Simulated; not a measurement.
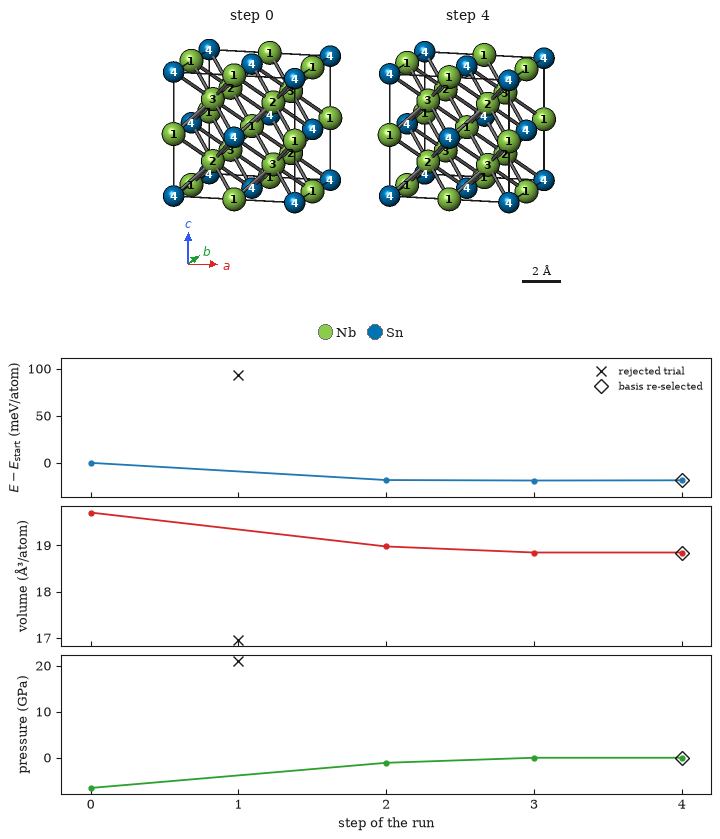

First and last geometry of a relaxation of crystalline Nb₃Sn (built on the BiF3 (D0_3)_225 type) (coarse preliminary run), with the history of the run. Style: ball-and-stick. Shown: the conventional cell (4 times the calculation's cell), slightly off an axis. Lengths and directions refer to the drawn axes.

Case: BiF3 (D0_3) type (Fm-3m, No. 225).

The calculation used DFT PBE, scalar-relativistic, plane waves, PAW.

The input:
```yaml
crystal:
  lattice:
    - [0.0, 3.4033312333, 3.4033312333]
    - [3.4033312333, 0.0, 3.4033312333]
    - [3.4033312333, 3.4033312333, 0.0]
  atoms:
    - { symbol: Nb, position: [0.5, 0.5, 0.5] }
    - { symbol: Nb, position: [0.25, 0.25, 0.25] }
    - { symbol: Nb, position: [0.75, 0.75, 0.75] }
    - { symbol: Sn, position: [0.0, 0.0, 0.0] }
basis:
  ecutwfc: 420
kpoints:
  mp_grid: { grid: [4, 4, 4] }
hamiltonian:
  xc: pbe
scf:
  occupations: { method: gaussian, width: 0.1 }
  lower_state_search: "off"
output:
  forces: true
  stress: true
  eigenvalues: true
relax:
  adjacent_minimum: "off"
  f_tol: 0.04
  max_steps: 70
  cell: { stress_tol: 0.4 }
```

Launched with:
```bash
dft run input.yaml --threads 1 --pin off --max-ram 2560MiB --backend cpu --events-out ev --progress --plain --runs-dir out
```

**Read the history and describe the run.**

It converged. No atom moves by more than 0.005 Å relative to the cell. The drawn cell changes as follows: a = b = c 6.807 → 6.706 Å (−1.5 %); the volume changes by −4.4 %. Among the contacts that change: Nb1–Nb2 2.947 → 2.904 Å, Nb2–Sn4 2.947 → 2.904 Å. The space group stays Fm-3m (No. 225). The energy falls by 18.6 meV per atom in 2 accepted moves (4 points after the start). All forces vanish by symmetry, so only the cell relaxes. Pressure: −6.60 GPa at the start and −0.02 GPa at the end. The line search rejected the trial step at point 1 of the run, counted from 0. The SCF was repeated once at an unchanged geometry on a basis and grid sized afresh for the cell, which shifted the energy by 0.2 meV per atom at most.

| step | E − E(0), meV/atom | pressure, GPa | volume, Å³/atom | note |
| --- | --- | --- | --- | --- |
| 0 | 0.00 | -6.60 | 19.710 |  |
| 1 | 93.64 | 21.02 | 16.966 | rejected |
| 2 | -18.28 | -1.12 | 18.977 |  |
| 3 | -18.78 | -0.02 | 18.846 |  |
| 4 | -18.57 | -0.02 | 18.846 | same geometry, new basis |

The PBE cell relaxation behind this (4 atoms in its input) needed 8.5 s of wall time on one thread of Arm Neoverse V1, with a peak memory of 0.34 GiB. The host was shared, and the program was a development build.
